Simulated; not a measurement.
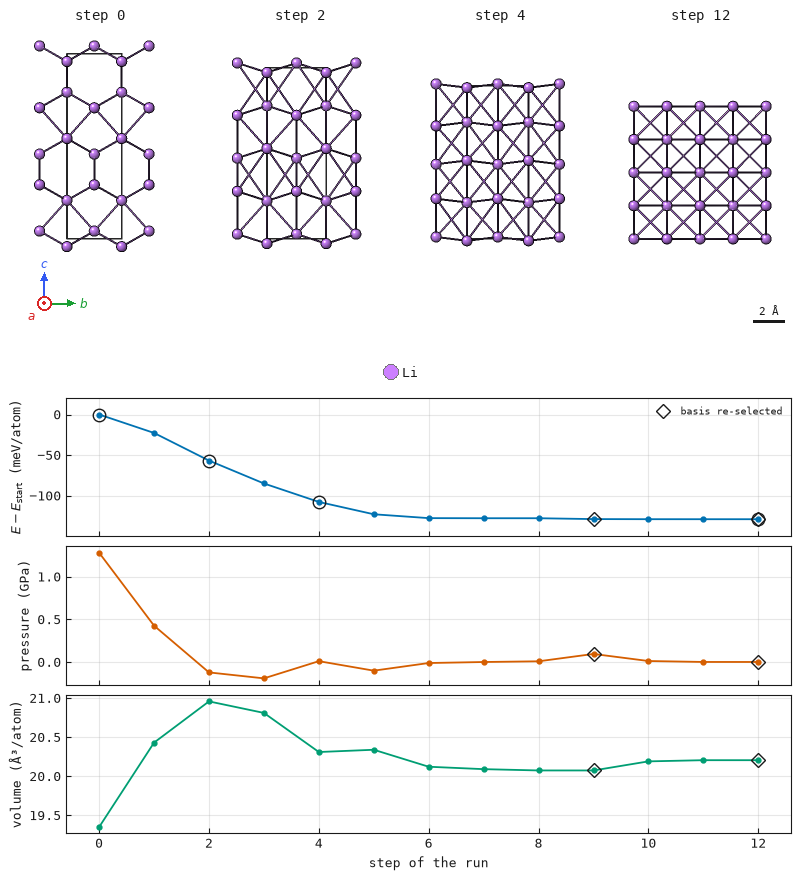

Frames of a relaxation of a crystal of Li (a generated structure, set up in I4_1/amd), marked on the history of the run. A ball-and-stick model of the conventional cell (2 times the calculation's cell), seen along the a axis. Lengths and directions refer to the drawn axes.

Level of theory: DFT PBE, scalar-relativistic, plane waves, PAW. Set-up: plane-wave cutoff 420 eV; k-point mesh 18 × 18 × 18; occupations gaussian; smearing width 0.1 eV; no spin polarisation; cell and atoms relaxed; force threshold 0.01 eV/Å; at most 80 steps.

Describe the path.

The largest moves relative to the cell, 0.36 Å, are those of Li atoms. The volume changes by +4.4 %, with a = b 3.576 → 4.319 Å (+20.8 %), c 12.102 → 8.665 Å (−28.4 %). Some distances before and after: Li–Li 4.420 → 3.060 Å, Li–Li 3.515 → 3.059 Å, Li–Li 2.690 → 3.058 Å, Li–Li 2.726 → 3.054 Å. New near contacts form: Li–Li (4.42 → 3.06 Å). Among the angles between lasting bonds that change: Li–Li–Li 136.2° → 180.0°, Li–Li–Li 80.9° → 60.1°, Li–Li–Li 135.6° → 120.0°. The space group (tolerance 0.01 Å) goes from I4_1/amd (No. 141) to Fm-3m (No. 225). After 10 accepted moves (12 points after the start) the energy has fallen by 129 meV per atom. Largest force component: 0.027 eV/Å at the start, 0.00059 eV/Å at the end. The pressure goes from 1.28 to 0.00 GPa. At 2 points the geometry stayed and the basis and grid were re-selected for the new cell (energy shift of 1.0 meV per atom at most each time). The run took 5.5 min on 1 thread of Intel(R) Xeon(R) Processor @ 2.70GHz, with other jobs on the host, peak memory 0.72 GiB. Energy changes below include the shifts from bases selected anew. From step 0 to 2: Li atoms move most (0.16 Å), volume +8.3 %, energy −56.7 meV per atom. From step 2 to 4: Li atoms move most (0.15 Å), volume −3.1 %, energy −50.9 meV per atom. From step 4 to 12: Li atoms move most (0.11 Å), volume −0.5 %, energy −21.3 meV per atom.
